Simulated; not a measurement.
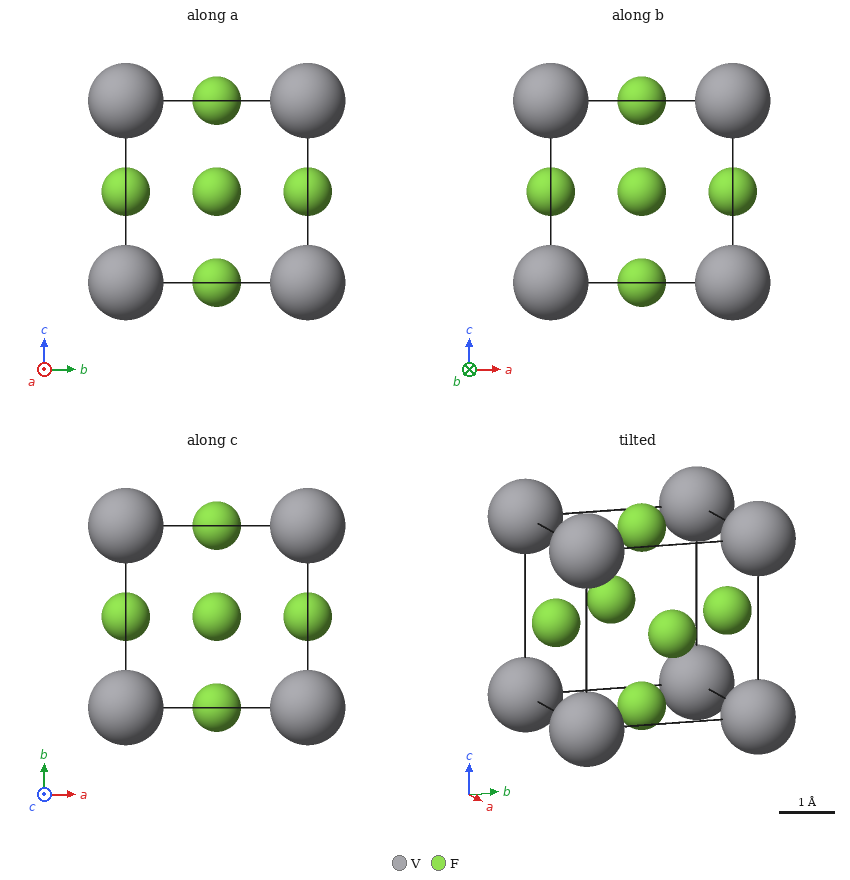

This spheres-only model is shown along the a axis, along the b axis, along the c axis and slightly off an axis. The conventional unit cell is drawn as a box.

Lattice parameters: a = 3.320 Å, b = 3.320 Å, c = 3.320 Å, α = 90.00°, β = 90.00°, γ = 90.00°. Put a along x and b in the xy plane.

Question: Record the structure as a POSCAR file.

Answer:
```
V F
1.0
     3.320    0.000    0.000
     0.000    3.320    0.000
     0.000    0.000    3.320
V F
1 3
Direct
  0.0000 0.0000 0.0000
  0.0000 0.5000 0.5000
  0.5000 0.0000 0.5000
  0.5000 0.5000 0.0000
```

The cell started as a structure type filled with these elements by a generator (whether the compound takes this form wasn't checked). Earlier steps of the study may have refined or changed the cell and positions. It was the input of a calculation with the program.

Run time: the PBE single point behind this (8 atoms in its input) took 35 s of wall time on one thread of Arm Neoverse V1, with a peak memory of 0.49 GiB. The host was shared with other jobs. The program was a development build.
